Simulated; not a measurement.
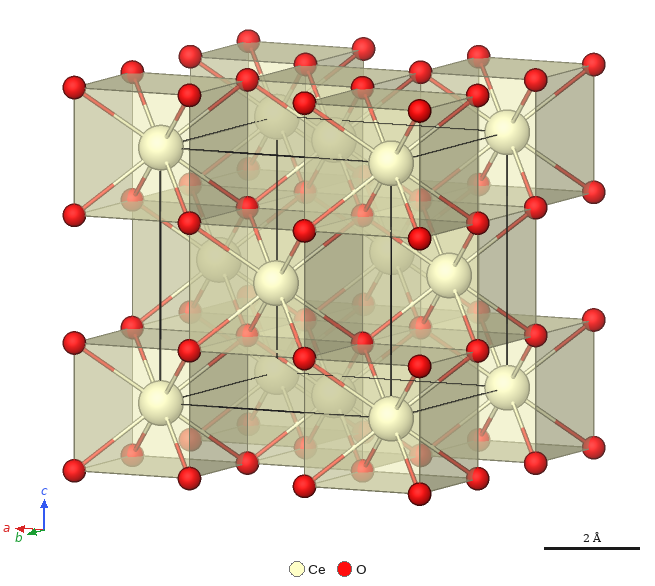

Drawn in the polyhedral manner and seen from a general direction. The edges of the conventional unit cell are marked. A few atoms beyond the faces are included.

CeO2, space group Fm-3m (No. 225), a = 5.47 Å, b = 5.47 Å, c = 5.47 Å, α = 90.00°, β = 90.00°, γ = 90.00°.

All computed values are from DFT PBE+U, scalar-relativistic, plane waves, PAW. Settings: plane-wave cutoff 420 eV, k-points about 0.50 Å⁻¹ apart, Gaussian smearing of 0.02 eV, U_eff = 3.50 eV on Ce f, no spin polarisation (a spin-restricted run, not always the ground state).

Predict the gap.

A semiconductor at this level, with a gap of 2.14 eV on the k-mesh (the true edges may lie between mesh points, so the gap can be somewhat smaller).

What is the computed pressure?

The computed pressure is 0.0 GPa, close to zero.

Its origin is a structure type filled with these elements by a generator (whether the compound takes this form wasn't checked). Earlier steps of the study may have refined or changed the cell and positions. The program was used for an electronic-structure calculation on it.

Run time: the PBE+U single point behind this (24 atoms in its input) took 9.6 s (wall time) on 8 threads of Intel Xeon Platinum 8259CL (Skylake/Cascade Lake), with a peak memory of 1.1 GiB. The host was shared with other jobs. The program was a development build.
